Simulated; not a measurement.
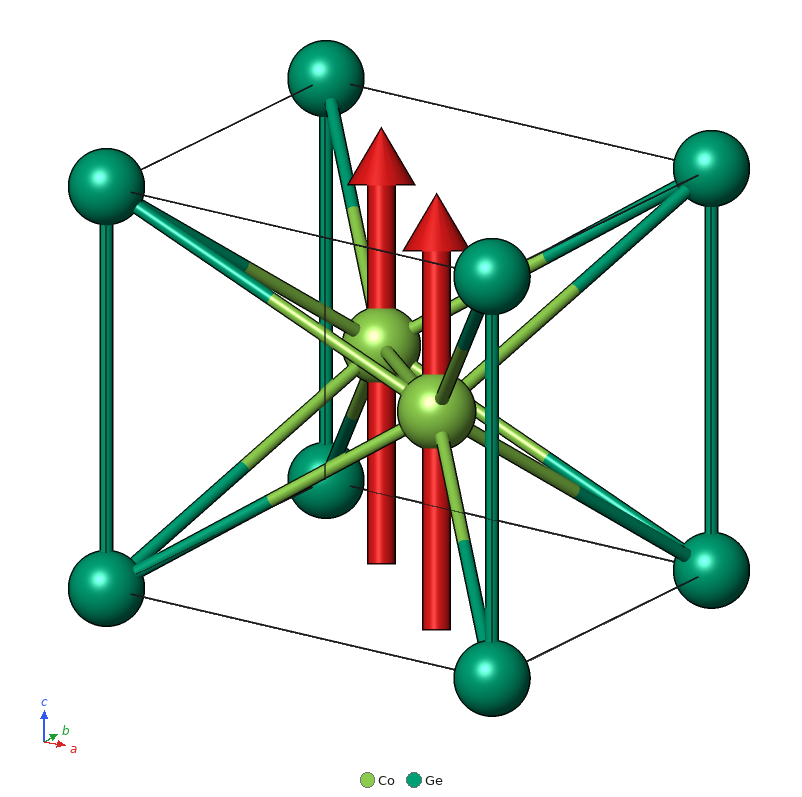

A ball-and-stick rendering, viewed slightly off an axis. Thin lines show the simulation cell, with boundary atoms drawn in all their periodic places. Arrows are the site magnetic moments above 0.25 μB; longer means larger, and red and blue are up and down (without spin-orbit coupling the axis itself is arbitrary).

This is the state reached for Co2Ge. Method used: DFT PBE, scalar-relativistic, plane waves, PAW. It ran with plane-wave cutoff 420 eV, k-mesh 12×12×18, Gaussian smearing of 0.1 eV, collinear spins.

### Describe the spin arrangement.

Ferromagnetic (within this cell). Site moments: 2 Co +1.4 μB. The net spin moment of the whole cell is 2.8 μB.

The cell started as a textbook structure type filled with these elements (whether it is the usual form wasn't checked). The picture shows the end point of a geometry optimisation with the program, DFT PBE, scalar-relativistic, plane waves, PAW.

Time and hardware: the PBE cell relaxation behind this (3 atoms in its input) took 84 s of wall time on one thread of Intel Xeon 6975P-C (Granite Rapids), with a peak memory of 0.65 GiB. The host was shared with other jobs. The program was a development build.
